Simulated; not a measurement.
Run report: C, geometry relaxation (part 1 of 2)

C (P4₂/mmc, 4 atoms in the cell), computed with DFT PBE, scalar-relativistic, plane waves, PAW, no spin polarisation.

The structure was made by a generator, so it may or may not be a known phase.

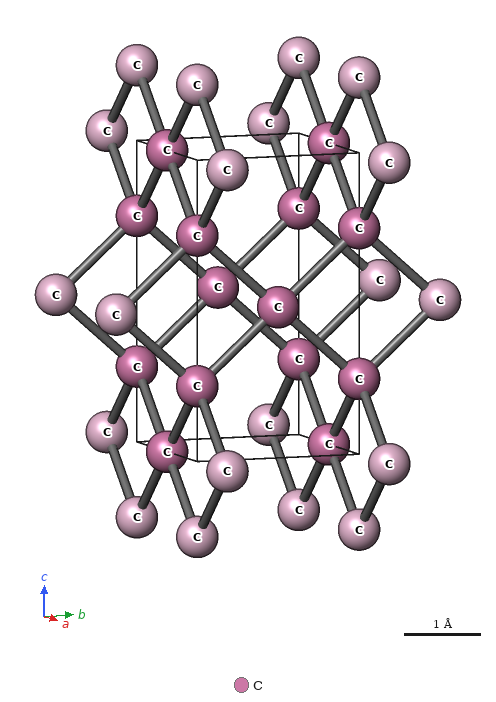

Figure 1. The input geometry (ball-and-stick view of the cell of the calculation, seen slightly off an axis; neighbours outside the cell are drawn fainter).

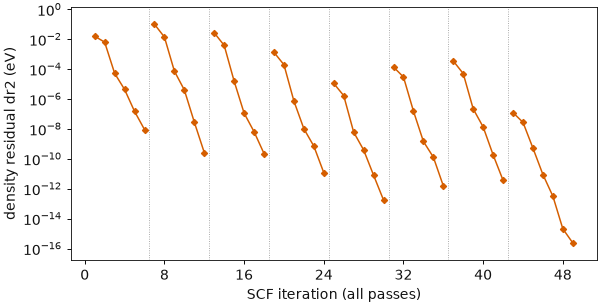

Figure 2. Convergence of the self-consistent field: density residual dr2 against the SCF iteration. The dotted lines part the SCF passes of the relaxation: geometry steps, rejected trials and re-solves on a re-selected basis. The 8 passes take 6 to 7 iterations each, 49 in all.

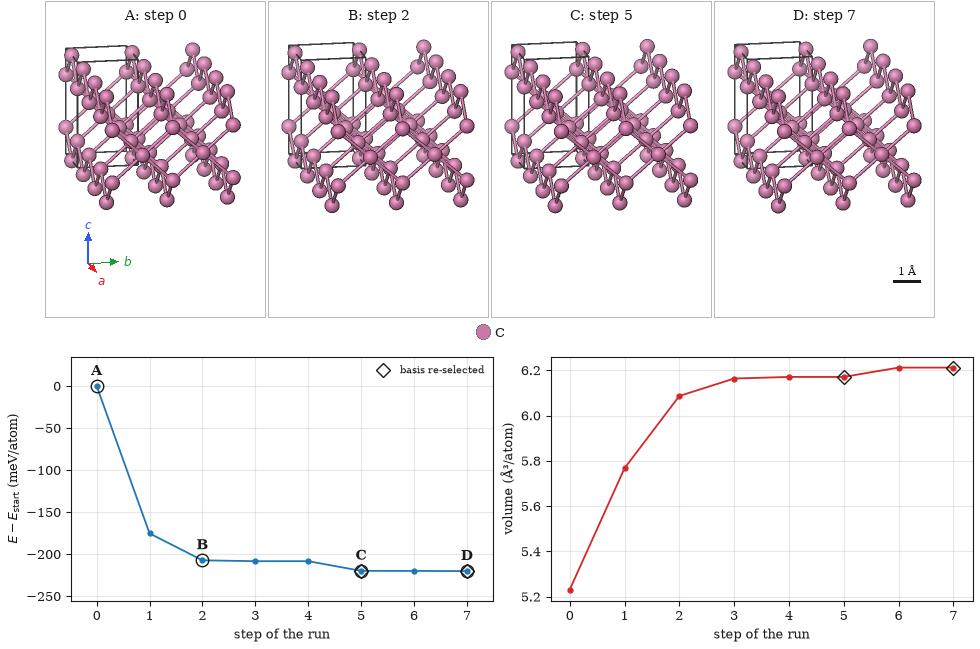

Figure 3. Frames of the relaxation (ball-and-stick view of the cell of the calculation, repeated 4 × 2 × 1, seen slightly off an axis) above the curves, on which the letters mark them (the first geometry is step 0 here and step 1 in the log).

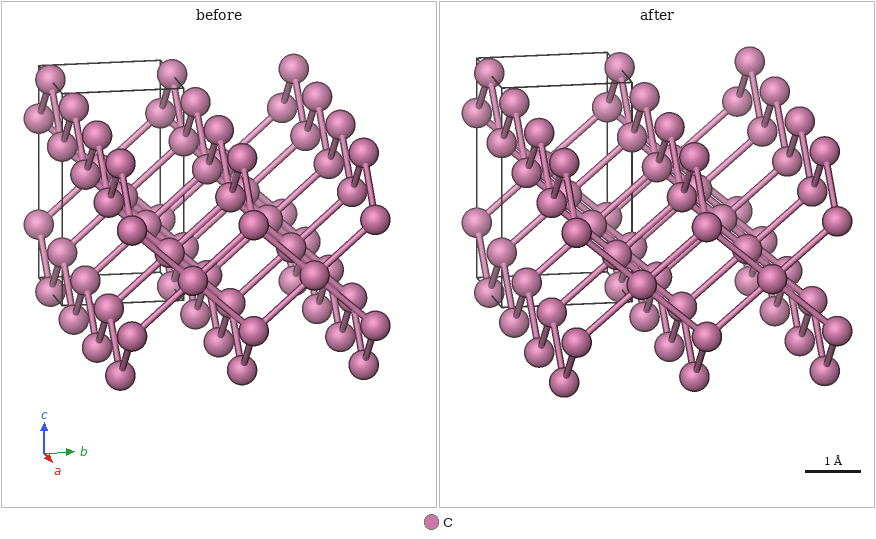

Figure 4. Before (left) and after (right) the relaxation, at one scale (ball-and-stick view of the cell of the calculation, repeated 4 × 2 × 1, seen slightly off an axis). The atoms keep their places relative to the cell (all moves are under 0.005 Å). Cell: a = b 2.283 → 2.445 Å (+7.1 %), c 4.014 → 4.157 Å (+3.5 %). Volume +18.7 %. Distances before and after: C1–C3 1.520 → 1.604 Å. The space group stays P4_2/mmc (No. 131). The energy falls by 220 meV per atom in 5 geometry steps. All forces vanish by symmetry, so only the cell relaxes. The pressure goes from 79.04 to 0.14 GPa. 1 further SCF at an unchanged geometry re-selected the plane-wave basis for the new cell. The energy change given includes the shifts at the re-selections in mid-walk, which come without any move. A last SCF at the same geometry on a re-selected plane-wave basis shifts the energy by −0.3 meV per atom. (Atoms are counted from 1 in the order of the input.)

The input and output of the run follow.

## The input
```yaml
crystal:
  lattice:
    - [2.28314366, 0.0, 0.0]
    - [0.0, 2.28314366, 0.0]
    - [0.0, 0.0, 4.01440159]
  atoms:
    - { symbol: C, position: [0.5, 0.0, 0.0] }
    - { symbol: C, position: [0.0, 0.5, 0.5] }
    - { symbol: C, position: [0.0, 0.0, 0.25] }
    - { symbol: C, position: [0.0, 0.0, 0.75] }
basis:
  ecutwfc: 420
kpoints:
  mp_grid: { grid: [8, 8, 4] }
hamiltonian:
  xc: pbe
scf:
  occupations: { method: gaussian, width: 0.1 }
  lower_state_search: "off"
output:
  forces: true
  stress: true
  eigenvalues: true
relax:
  adjacent_minimum: "off"
  f_tol: 0.04
  max_steps: 70
  cell: { stress_tol: 0.4 }
```

Run as:
```bash
dft run input.yaml --threads 1 --pin off --max-ram 2048MiB --backend cpu --events-out ev --progress --plain --runs-dir out
```

## Log
```
Engine: dft, x86_64-unknown-linux-gnu
Pseudopotentials: kind: paw
Pseudopotential: C, paw, valence charge 4, recommended cutoff 420 eV (normal), C.paw
Functional definition: PBE
  parameter kappa = 0.804
  parameter beta = 0.06672455060314922
  exchange = pbe_x(kappa = kappa, mu = beta*pi^2/3)
  correlation = pbe_c(beta = beta)
Crystal: 4 atoms, lattice volume = 20.926 Å³
Basis set: ecut = 420 eV, 417 PW (Γ), exchange–correlation on 32×32×54 points (8 copies of the dense FFT grid, shifted against one another)
Bands: 12, of which v1, the nominal top of the filled ones, is band 8 counted from 1 (7 counted from 0)
Symmetry: 16 space group operations
Space group: P42/mmc (ITA 131), of the structure as read, at distance tolerance 2.8e-5 Å
k-points: 45 of 256
Non-local potential: C, projectors of the file, l = 0: 2, l = 1: 2, l = 2: 1
PAW form: soft (Blöchl's): semilocal exchange-correlation on the pseudo side does not see the compensation charge
PAW one-centre angular grid: C, 110 points (default); XC on 64 Gauss nodes
Initial density: superposition of atomic densities (neutral atoms: chi_scale 0, normalization atom), corrected by the library's trained network
Initial wavefunctions: pseudopotential atomic-orbital guess
Functional: x = pbe(κ = 0.804, μ = 0.2195149727645171), c = pbe(β = 0.06672455060314922)
SCF iter   1: F=—  HF=-994.584544 eV  |F-HF|=—  |Δ(HF+E_count)|=         —  Δρ=1.03e-2  dr2=1.61e-2  ethr=1.77e-3  ⟨swp⟩=5.5  Hψ=3087  notcnv=0
preconditioner: auto → none  [metal: Δε(μ)=0.100 eV  Ē_g=15.538 eV  σ=0.100 eV  W_gap=0.50  n_scr=2 (ndim 8)  ℏωp=32.5 eV  f_vac=0.000  D(μ)=1.32/eV (n_scr^D=16)  sad-step TF]
SCF iter   2: F=—  HF=-994.583590 eV  |F-HF|=—  |Δ(HF+E_count)|=   9.54e-4  Δρ=6.26e-3  dr2=6.37e-3  ethr=1.01e-4  ⟨swp⟩=1.0  Hψ=900  notcnv=0
SCF iter   3: F=—  HF=-994.582867 eV  |F-HF|=—  |Δ(HF+E_count)|=   7.23e-4  Δρ=6.22e-4  dr2=5.29e-5  ethr=3.98e-5  ⟨swp⟩=2.1  Hψ=894  notcnv=0
SCF iter   4: F=—  HF=-994.582930 eV  |F-HF|=—  |Δ(HF+E_count)|=   6.30e-5  Δρ=1.84e-4  dr2=4.38e-6  ethr=3.30e-7  ⟨swp⟩=2.2  Hψ=894  notcnv=0
SCF iter   5: F=—  HF=-994.582930 eV  |F-HF|=—  |Δ(HF+E_count)|=   1.60e-8  Δρ=3.03e-5  dr2=1.50e-7  ethr=2.74e-8  ⟨swp⟩=2.6  Hψ=929  notcnv=0
SCF iter   6: F=-994.582930 eV  HF=-994.582930 eV  |F-HF|=5.51e-9  |Δ(HF+E_count)|=   6.09e-8  Δρ=7.77e-6  dr2=9.12e-9  ethr=6.25e-10  ⟨swp⟩=5.5  Hψ=2440  notcnv=0
SCF 1 converged in 6 iterations: F = -994.582930 eV  dr2 = 9.12e-9
  greatest PAW one-centre occupation: 0.707 electrons in one spin orbital (limit 2), on the C atom at site 3 (counted from 0), in its partial waves of l = 0
relax step   1: F+E_penalty+E_count = -994.58293020 eV  Δ(F+E_penalty+E_count) = +0.000e0 eV  max|allowed force component| = 2.082e-17 eV/Å  Δτ_max = 0.0000 Å  P = +79.044 GPa  Ω = 20.926 Å³  (6 SCF iters, dr2 threshold 1.00e-7 eV, accepted)
Crystal: 4 atoms, lattice volume = 23.070 Å³
Basis set: ecut = 420 eV, 433 PW (Γ), exchange–correlation on 32×32×54 points (8 copies of the dense FFT grid, shifted against one another)
Initial density: handed on by an earlier stage of this run
Initial wavefunctions: those handed on with the density
iter 1 solved again at ethr=6.32e-4 eV; its pass at ethr=3.10e-3 eV (dr2=1.01e-1 eV) is discarded
SCF iter   1: F=—  HF=-995.316991 eV  |F-HF|=—  |Δ(HF+E_count)|=         —  Δρ=2.17e-2  dr2=1.01e-1  ethr=6.32e-4  ⟨swp⟩=1.0  Hψ=4414  notcnv=0
preconditioner: auto → none  [insulator: Δε(μ)=0.245 eV  Ē_g=14.550 eV  σ=0.100 eV  W_gap=0.69  n_scr=2 (ndim 8)  ℏωp=30.9 eV  f_vac=0.000  D(μ)=0.46/eV (n_scr^D=2)  ε∞_Penn≈5.5]
SCF iter   2: F=—  HF=-995.286934 eV  |F-HF|=—  |Δ(HF+E_count)|=   3.01e-2  Δρ=8.13e-3  dr2=1.40e-2  ethr=6.28e-4  ⟨swp⟩=3.0  Hψ=1057  notcnv=0
SCF iter   3: F=—  HF=-995.283803 eV  |F-HF|=—  |Δ(HF+E_count)|=   3.13e-3  Δρ=8.54e-4  dr2=7.36e-5  ethr=8.72e-5  ⟨swp⟩=2.6  Hψ=897  notcnv=0
SCF iter   4: F=—  HF=-995.283897 eV  |F-HF|=—  |Δ(HF+E_count)|=   9.41e-5  Δρ=1.76e-4  dr2=4.05e-6  ethr=4.60e-7  ⟨swp⟩=2.5  Hψ=895  notcnv=0
iter 5 did not close the SCF: its close was put off for the readings that it lacked (scf_convergence_deferred on its scf_iter line)
SCF iter   5: F=-995.283900 eV  HF=-995.283900 eV  |F-HF|=4.66e-8  |Δ(HF+E_count)|=   2.88e-6  Δρ=1.94e-5  dr2=2.86e-8  ethr=2.53e-8  ⟨swp⟩=2.3  Hψ=888  notcnv=0
SCF iter   6: F=-995.283900 eV  HF=-995.283900 eV  |F-HF|=3.46e-10  |Δ(HF+E_count)|=   5.66e-8  Δρ=1.91e-6  dr2=2.63e-10  ethr=1.79e-10  ⟨swp⟩=2.0  Hψ=1835  notcnv=0
SCF 2 converged in 6 iterations: F = -995.283900 eV  dr2 = 2.63e-10
  greatest PAW one-centre occupation: 0.693 electrons in one spin orbital (limit 2), on the C atom at site 3 (counted from 0), in its partial waves of l = 0
relax step   2: F+E_penalty+E_count = -995.28389967 eV  Δ(F+E_penalty+E_count) = -7.010e-1 eV  max|allowed force component| = 5.930e-31 eV/Å  Δτ_max = 0.0000 Å  P = +28.260 GPa  Ω = 23.070 Å³  energy of the carried Pulay correction = -1.199e-2 eV  (6 SCF iters, dr2 threshold 4.00e-7 eV, accepted)
Crystal: 4 atoms, lattice volume = 24.347 Å³
Basis set: ecut = 420 eV, 461 PW (Γ), exchange–correlation on 32×32×54 points (8 copies of the dense FFT grid, shifted against one another)
iter 1 solved again at ethr=1.69e-4 eV; its pass at ethr=3.10e-3 eV (dr2=2.71e-2 eV) is discarded
SCF iter   1: F=—  HF=-995.420736 eV  |F-HF|=—  |Δ(HF+E_count)|=         —  Δρ=1.11e-2  dr2=2.68e-2  ethr=1.69e-4  ⟨swp⟩=1.0  Hψ=4109  notcnv=0
preconditioner: auto → none  [insulator: Δε(μ)=0.252 eV  Ē_g=13.942 eV  σ=0.100 eV  W_gap=0.51  n_scr=2 (ndim 8)  ℏωp=30.1 eV  f_vac=0.000  D(μ)=0.58/eV (n_scr^D=2)  ε∞_Penn≈5.7]
SCF iter   2: F=—  HF=-995.412774 eV  |F-HF|=—  |Δ(HF+E_count)|=   7.96e-3  Δρ=4.23e-3  dr2=3.91e-3  ethr=1.68e-4  ⟨swp⟩=2.0  Hψ=862  notcnv=0
SCF iter   3: F=—  HF=-995.411846 eV  |F-HF|=—  |Δ(HF+E_count)|=   9.28e-4  Δρ=3.82e-4  dr2=1.56e-5  ethr=2.44e-5  ⟨swp⟩=2.6  Hψ=896  notcnv=0
SCF iter   4: F=—  HF=-995.411839 eV  |F-HF|=—  |Δ(HF+E_count)|=   7.03e-6  Δρ=3.13e-5  dr2=1.14e-7  ethr=9.74e-8  ⟨swp⟩=2.3  Hψ=881  notcnv=0
iter 5 did not close the SCF: its close was put off for the readings that it lacked (scf_convergence_deferred on its scf_iter line)
SCF iter   5: F=-995.411839 eV  HF=-995.411839 eV  |F-HF|=3.05e-9  |Δ(HF+E_count)|=   1.57e-7  Δρ=6.31e-6  dr2=6.52e-9  ethr=7.10e-10  ⟨swp⟩=2.1  Hψ=896  notcnv=0
SCF iter   6: F=-995.411839 eV  HF=-995.411839 eV  |F-HF|=5.68e-11  |Δ(HF+E_count)|=  2.57e-10  Δρ=1.33e-6  dr2=2.25e-10  ethr=4.08e-11  ⟨swp⟩=1.8  Hψ=1662  notcnv=0
SCF 3 converged in 6 iterations: F = -995.411839 eV  dr2 = 2.25e-10
  greatest PAW one-centre occupation: 0.687 electrons in one spin orbital (limit 2), on the C atom at site 3 (counted from 0), in its partial waves of l = 0
relax step   3: F+E_penalty+E_count = -995.41183873 eV  Δ(F+E_penalty+E_count) = -1.279e-1 eV  max|allowed force component| = 2.954e-31 eV/Å  Δτ_max = 0.0000 Å  P = +5.240 GPa  Ω = 24.347 Å³  energy of the carried Pulay correction = -1.856e-2 eV  (6 SCF iters, dr2 threshold 4.00e-7 eV, accepted)
Crystal: 4 atoms, lattice volume = 24.655 Å³
Basis set: ecut = 420 eV, 469 PW (Γ), exchange–correlation on 32×32×54 points (8 copies of the dense FFT grid, shifted against one another)
iter 1 solved again at ethr=9.27e-6 eV; its pass at ethr=3.10e-3 eV (dr2=1.48e-3 eV) is discarded
SCF iter   1: F=—  HF=-995.416547 eV  |F-HF|=—  |Δ(HF+E_count)|=         —  Δρ=2.47e-3  dr2=1.33e-3  ethr=9.27e-6  ⟨swp⟩=1.2  Hψ=3767  notcnv=0
preconditioner: auto → none  [insulator: Δε(μ)=0.304 eV  Ē_g=13.799 eV  σ=0.100 eV  W_gap=0.61  n_scr=2 (ndim 8)  ℏωp=29.9 eV  f_vac=0.000  D(μ)=0.69/eV (n_scr^D=2)  ε∞_Penn≈5.7]
SCF iter   2: F=—  HF=-995.416144 eV  |F-HF|=—  |Δ(HF+E_count)|=   4.03e-4  Δρ=9.55e-4  dr2=1.98e-4  ethr=8.28e-6  ⟨swp⟩=2.0  Hψ=859  notcnv=0
SCF iter   3: F=—  HF=-995.416057 eV  |F-HF|=—  |Δ(HF+E_count)|=   8.74e-5  Δρ=8.46e-5  dr2=7.33e-7  ethr=1.24e-6  ⟨swp⟩=2.6  Hψ=892  notcnv=0
iter 4 did not close the SCF: its close was put off for the readings that it lacked (scf_convergence_deferred on its scf_iter line)
SCF iter   4: F=-995.416058 eV  HF=-995.416058 eV  |F-HF|=6.44e-10  |Δ(HF+E_count)|=   9.02e-7  Δρ=6.97e-6  dr2=1.03e-8  ethr=4.58e-9  ⟨swp⟩=2.2  Hψ=881  notcnv=0
iter 5 did not close the SCF: its close was put off for the readings that it lacked (scf_convergence_deferred on its scf_iter line)
SCF iter   5: F=-995.416058 eV  HF=-995.416058 eV  |F-HF|=3.75e-10  |Δ(HF+E_count)|=   3.92e-9  Δρ=1.97e-6  dr2=7.12e-10  ethr=6.44e-11  ⟨swp⟩=2.1  Hψ=877  notcnv=0
SCF iter   6: F=-995.416058 eV  HF=-995.416058 eV  |F-HF|=6.48e-12  |Δ(HF+E_count)|=  4.25e-11  Δρ=3.45e-7  dr2=1.18e-11  ethr=4.45e-12  ⟨swp⟩=1.0  Hψ=1597  notcnv=0
SCF 4 converged in 6 iterations: F = -995.416058 eV  dr2 = 1.18e-11
  greatest PAW one-centre occupation: 0.685 electrons in one spin orbital (limit 2), on the C atom at site 3 (counted from 0), in its partial waves of l = 0
relax step   4: F+E_penalty+E_count = -995.41605789 eV  Δ(F+E_penalty+E_count) = -4.219e-3 eV  max|allowed force component| = 5.551e-17 eV/Å  Δτ_max = 0.0000 Å  P = +0.439 GPa  Ω = 24.655 Å³  energy of the carried Pulay correction = -2.009e-2 eV  (6 SCF iters, dr2 threshold 4.00e-7 eV, accepted)
Crystal: 4 atoms, lattice volume = 24.684 Å³
iter 1 solved again at ethr=7.76e-8 eV; its pass at ethr=3.10e-3 eV (dr2=1.24e-5 eV) is discarded
```

Run time: the PBE cell relaxation behind this (4 atoms in its input) took 5.7 s of wall time on one thread of Intel Xeon 6975P-C (Granite Rapids), with a peak memory of 0.31 GiB. The host was shared, and the program was a development build.
